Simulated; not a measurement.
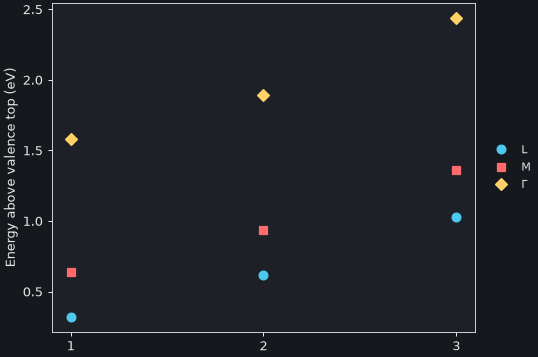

Lowest conduction level at each named k point, counted from the valence-band top at Γ, by several methods on one cell of CdI2-type ZrS2, space group P-3m1 (No. 164), 3 atoms in the cell, relaxed with r2SCAN+rVV10, then under −5 % epitaxial xy strain; a = 3.491 Å, c = 5.982 Å (hexagonal axes). All runs are without spin-orbit coupling and carry no moments. Points keep the names that they have in the unstrained cell. The names follow the standardised cell of this lattice; in reduced coordinates of the cell that was run, L is (0.5, 0, 0.5) and M is (0.5, 0, 0). The cell is at 8 GPa in PBE.

### Which column is which method? They are HSE06, PBE and r2SCAN.

1 is PBE; 2 is r2SCAN; 3 is HSE06.

```
method  program  L (eV)  M (eV)  Γ (eV)
   PBE  unnamed    0.32    0.64    1.58
r2SCAN  unnamed    0.62    0.94    1.89
 HSE06  unnamed    1.03    1.36    2.44
```

### Does HSE06 shift these levels rigidly from PBE?

The shifts are +0.71 eV at L, +0.72 eV at M and +0.86 eV at Γ, and at points that aren't plotted +0.85 eV (A), +0.94 eV (K) and +0.96 eV (H): over the named points that both runs hold, a spread of 0.25 eV on a mean of 0.84 eV, so one shift describes them only roughly.

Settings. PBE: built-in PAW set, 12×12×4 k mesh, 420 eV cutoff, Fermi-Dirac smearing of 0.02 eV. r2SCAN: built-in PAW set, 12×12×4 k mesh, 500 eV cutoff, fixed occupations. HSE06: built-in PAW set, 6×6×4 k mesh, 420 eV cutoff, fixed occupations.

The cell was built by a generator and needn't be a form met in nature. LDA, GGA and most meta-GGA functionals understate gaps. r2SCAN and HSE06: the PAW data sets were made with another functional. HSE06: the k mesh is thin for exact exchange. The names follow the standardised cell of this lattice; in reduced coordinates of the cell that was run, A is (0, 0, 0.5), K is (0.333, 0.333, 0) and H is (0.333, 0.333, 0.5).

Wall time of the runs with 3 atoms in the input: PBE single point, 1.6 s; r2SCAN single point, 3.8 s; HSE06 single point, 56 s. They ran on 2 threads of Intel Xeon Platinum 8488C (Sapphire Rapids). Launch command: `dft run input.yaml --threads 2 --pin off --max-ram 2211MiB --backend cpu --events-out ev --progress --plain --runs-dir out`. Each time covers all that its run computed. The hosts were shared, so the times are rough. The program was a development build.
